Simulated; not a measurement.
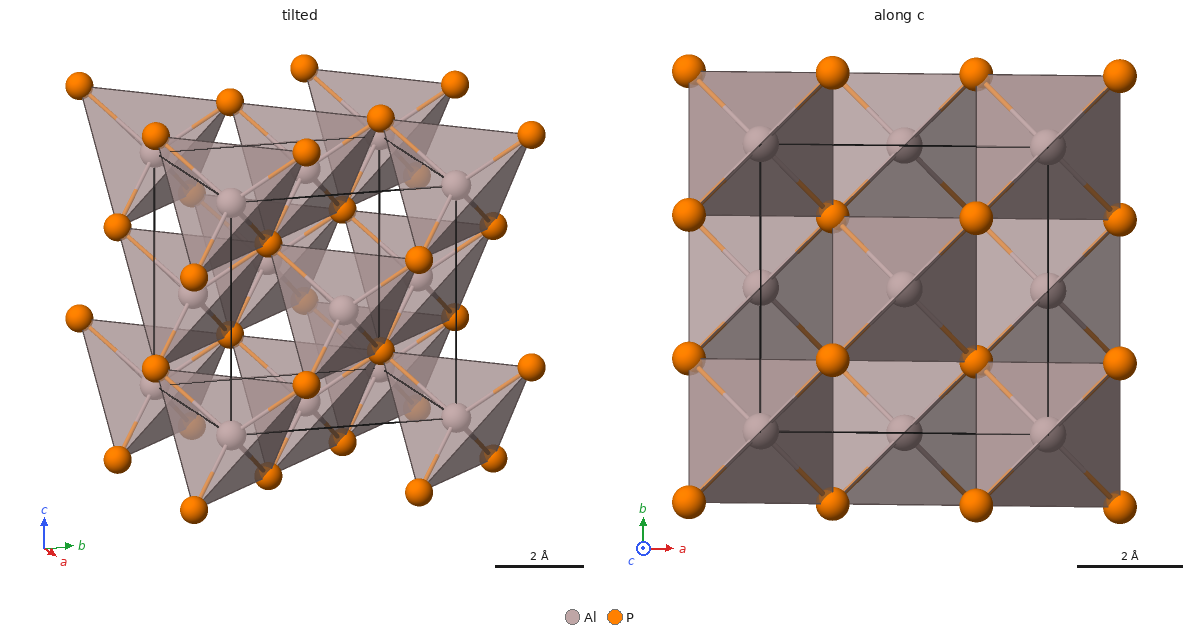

Crystal structure, polyhedral style, seen slightly off an axis and along the c axis. Thin lines show the drawn cell (a repeat of the simulation cell), with boundary atoms drawn in all their periodic places. A few atoms beyond the faces are included.

AlP, a = 5.479 Å, b = 5.479 Å, c = 5.479 Å, α = 90.00°, β = 90.00°, γ = 90.65°. Strictly the space group is Imm2 (No. 44, within 0.01 Å). It is a distorted form of a face-centred cubic structure, space group F-43m (No. 216) within 0.25 Å: zinc blende (sphalerite type). The model was built from a structure type filled with these elements by a generator (whether the compound takes this form wasn't checked). The cell was then strained or its atoms displaced on purpose. It was run through an electronic-structure code as a DFT input.

This one geometry was computed with an electronic-structure code (DFT, plane waves, PAW) at three levels of theory: HSE06, PBE and r2SCAN. It was relaxed with r2SCAN and then strained.

> How does the band gap change with the level of theory?

PBE: a gap of 1.55 eV, indirect; r2SCAN: a gap of 1.87 eV, indirect; HSE06: a gap of 2.23 eV, indirect.

> Collect the results in a table.

| level | cutoff (eV) | k-mesh of the run's cell | gap (eV) | pressure (GPa) |
| --- | --- | --- | --- | --- |
| HSE06 | 420 | 6×6×6 | 2.23 | -0.1 |
| PBE | 420 | 8×8×8 | 1.55 | 1.4 |
| r2SCAN | 500 | 8×8×8 | 1.87 | 0.0 |

Gaps are taken on the k-mesh, the band path or extra points of each run.

Wall time of the runs with 2 atoms in the input: PBE single point, 2.5 s; r2SCAN single point, 4.9 s; HSE06 single point, 47 s. They ran on 4 threads of Arm Neoverse N1. Launch command: `dft run input.yaml --threads 4 --pin off --max-ram 3686MiB --backend cpu --events-out ev --progress --plain --runs-dir out`. Each time covers all that its run computed. The hosts were shared, so the times are rough. The program was a development build.
